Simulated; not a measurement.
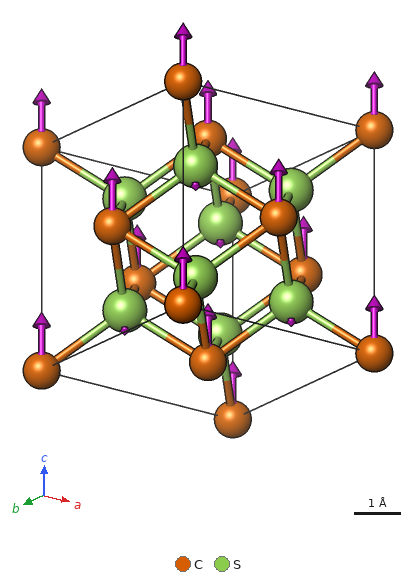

Normal modes of a crystal of CS2 (a generated structure) at a fixed volume, space group Fm-3m (No. 225), at the zone centre. The optical levels lie at 427i (×3), 134 (×3) cm⁻¹. One mode is drawn. The purple arrows are the displacements of the atoms (eigenvector over the root of the mass), of arbitrary overall length and sign. The picture is a ball-and-stick view of the conventional cell (4 times the calculation's cell), seen from a free direction. Lengths and directions refer to the drawn axes.

Computed with DFT LDA, scalar-relativistic, plane waves, PAW. Settings: plane-wave cutoff 420 eV; k-point mesh 14 × 14 × 14; occupations fermi dirac; smearing width 0.15 eV; no spin polarisation.

The frequencies depend somewhat on the k-mesh and the smearing.

Q: Which of these frequencies is the drawn mode's?

A: The level at 427i cm⁻¹. This is the T₁u mode (triply degenerate; one member of the set is drawn), the lowest optical level, infrared-active by symmetry. The C sublattice moves against the S sublattice, along c; the kinetic energy is shared as C 84 %, S 16 %. In this calculation the crystal has no gap, so free carriers would screen its infrared response. The frequency is imaginary, so the structure is unstable against this distortion. Freezing in the drawn pattern lowers the space group from Fm-3m to I4mm (No. 107).

The LDA phonon run behind this took 34 s of wall time on one thread (processor not recorded). Launch command: `dft run input.yaml --threads 1 --pin off --max-ram 1228MiB --backend cpu --events-out ev --progress --plain --runs-dir out`. The program was a development build.
